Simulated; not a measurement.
**LiLa4Ni8P8 (cell with a defect): density, localisation and related maps**

Input

```
crystal:
  lattice:
    - [4.0101805758, -4.0101805758, 0.0]
    - [-4.0101805758, -4.0101805758, 0.0]
    - [0.0, 0.0, -9.6738015999]
  atoms:
    - { symbol: La, position: [-0.0013783718, 0.0088516037, 0.0074748275] }
    - { symbol: La, position: [0.5, 0.0, 0.5] }
    - { symbol: La, position: [0.5116122508, 0.4930528851, 0.0017979689] }
    - { symbol: La, position: [0.0, 0.5, 0.5] }
    - { symbol: Ni, position: [0.75, 0.25, 0.25] }
    - { symbol: Ni, position: [0.25, 0.25, 0.75] }
    - { symbol: Ni, position: [0.25, 0.75, 0.25] }
    - { symbol: Ni, position: [0.75, 0.75, 0.75] }
    - { symbol: Ni, position: [0.25, 0.25, 0.25] }
    - { symbol: Ni, position: [0.75, 0.25, 0.75] }
    - { symbol: Ni, position: [0.75, 0.75, 0.25] }
    - { symbol: Ni, position: [0.25, 0.75, 0.75] }
    - { symbol: P, position: [0.0, 0.0, 0.6316934139] }
    - { symbol: P, position: [0.5, 0.0, 0.1316934139] }
    - { symbol: P, position: [0.5, 0.5, 0.6316934139] }
    - { symbol: P, position: [-0.0006528463, 0.4988440874, 0.1338736369] }
    - { symbol: P, position: [0.0, 0.0, 0.3683065861] }
    - { symbol: P, position: [0.5, 0.0, 0.8683065861] }
    - { symbol: P, position: [0.5, 0.5, 0.3683065861] }
    - { symbol: P, position: [0.0203117545, 0.4905283143, 0.869630881] }
    - { symbol: Li, position: [0.2130415242, 0.7143552313, 0.0055107216] }
basis:
  ecutwfc: 420
  xc_grid: 2
kpoints:
  mp_grid: { grid: [4, 4, 2], shift: [0.5, 0.5, 0.5] }
hamiltonian:
  xc: pbe
scf:
  occupations: { method: gaussian, width: 0.05 }
output:
  forces: true
  stress: false
  eigenvalues: true
  write_density: true
  write_potential: true
  elf: true
  volumetric_format: npy
relax:
  adjacent_minimum: "off"
  f_tol: 0.03
  max_steps: 40
```

Command:

```sh
dft run input.yaml --threads 8 --pin off --max-ram 14336MiB --backend cpu --events-out ev --progress --plain --runs-dir out
```

The fields are those of the run's last geometry, not of the input's.

Computed without spin polarisation.

Computed with an electronic-structure code, DFT PBE, scalar-relativistic, plane waves, PAW.

The density is the valence pseudo-density of a PAW calculation; it isn't the true density close to the nuclei.

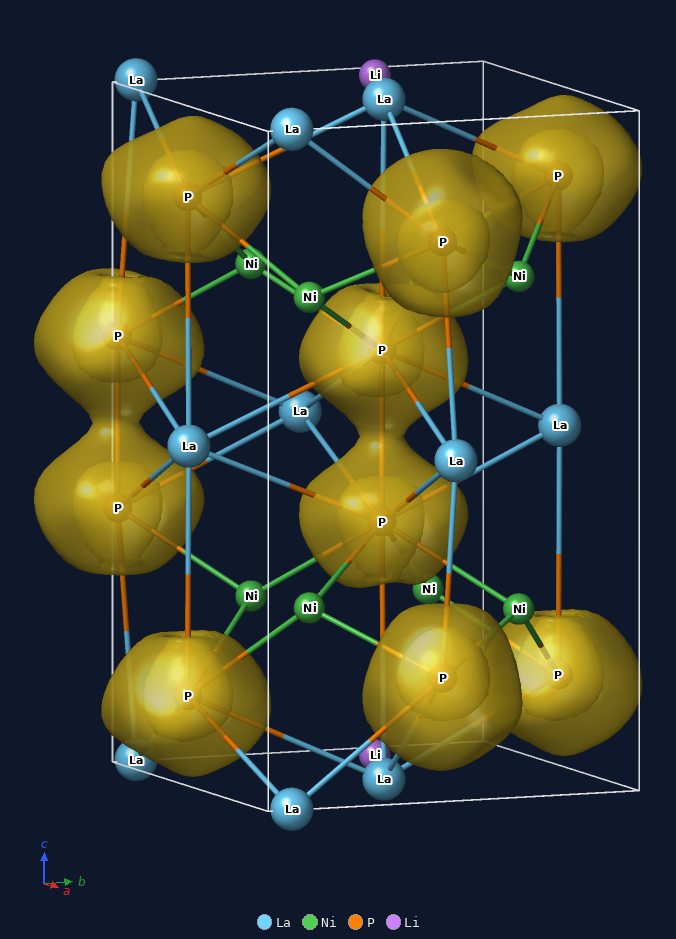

Figure 1. Isosurface of the ELF at 0.65 (yellow), seen slightly off an axis. Core shells and regions of very low density are left out. Sticks mark near contacts.

What do the ELF domains correspond to?

Answer. At this value the surface marks out two regions between bonded P–P atoms and four regions wrapped around P (the valence shell of each), counted in one cell of 21 atoms. Any copies at cell faces, edges or corners count once. Profiles from the grid: Li–P (2.19 Å): the ELF peaks at about 0.80 in the valence shell of P, 0.9 Å from its nucleus, and is about 0.75 at the midpoint. Ni–P (2.22 Å): the ELF peaks at about 0.80 in the valence shell of P, 0.8 Å from its nucleus, and is about 0.45 at the midpoint.

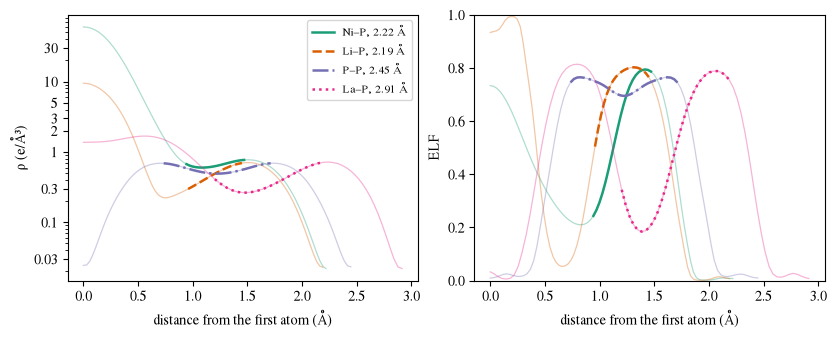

Figure 2. Valence charge density (pseudo) and ELF along straight lines between neighbouring atoms. Thin, pale parts lie inside the atomic spheres.

Compare the contacts.

Answer. Ni–P (2.22 Å): ρ at the midpoint is about 0.6 e/Å³; the ELF peaks at about 0.80 in the valence shell of P, 0.8 Å from its nucleus, and is about 0.45 at the midpoint.
Li–P (2.19 Å): ρ is about 0.39 e/Å³ halfway; the ELF peaks at about 0.80 in the valence shell of P, 0.9 Å from its nucleus, and is about 0.75 at the midpoint.
P–P (2.45 Å): the density is about 0.49 e/Å³ at the midpoint; the ELF peaks at about 0.75 between the atoms.
La–P (2.91 Å): ρ is about 0.26 e/Å³ halfway; the ELF peaks at about 0.80 in the valence shell of P, 0.8 Å from its nucleus, and drops to about 0.20 between the two atoms.

Does the calculation give a band gap?

Answer. It has no gap at the Fermi level in this calculation.

Cost: the PBE relaxation behind this (21 atoms in its input) needed 77 s of wall time on 8 threads of Intel Xeon 6975P-C (Granite Rapids), with a peak memory of 2.1 GiB. The host was shared, and the program was a development build.
